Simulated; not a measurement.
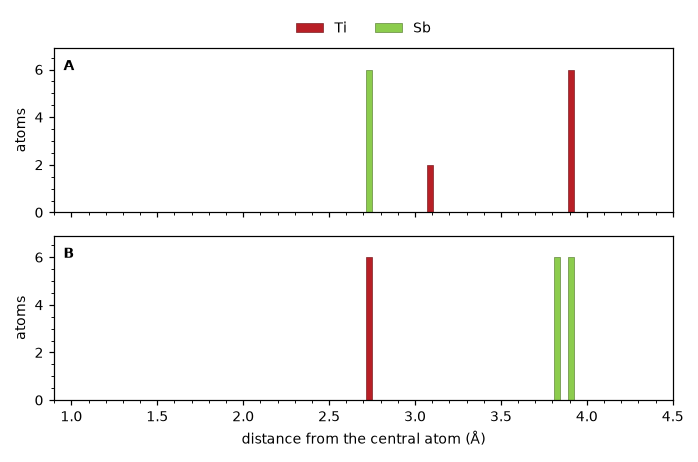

Neighbour shells computed from the structure of TiSb: each bar gives the number of atoms of one element at one distance (within 0.03 Å) from a central atom. It is based on the end point of a relaxation at fixed volume with DFT PBEsol, scalar-relativistic, plane waves, PAW; the starting structure was generated, so it need not be a known form of this composition.

```
a = 3.909 Å, b = 3.909 Å, c = 6.177 Å, α = 90.00°, β = 90.00°, γ = 120.00°
Ti1  0.0000  0.0000  0.0000
Ti2  0.0000  0.0000  0.5000
Sb3  0.3333  0.6667  0.2500
Sb4  0.6667  0.3333  0.7500
```

> Which atom of the list is the centre of each panel?

panel A: Ti1 (or an equivalent site: Ti2); panel B: Sb3 (or an equivalent site: Sb4).

> List the closest shells (up to six) of each central atom.

Panel A: 6 Sb at 2.73 Å, 2 Ti at 3.09 Å, 6 Ti at 3.91 Å
Panel B: 6 Ti at 2.73 Å, 6 Sb at 3.83 Å, 6 Sb at 3.91 Å

Run time: the PBEsol fixed-volume relaxation behind this (4 atoms in its input) needed 14 s of wall time on 4 threads (processor not recorded). Command: `dft run input.yaml --threads 4 --pin off --max-ram 4096MiB --backend cpu --events-out ev --progress --plain --runs-dir out`. The program was a development build.
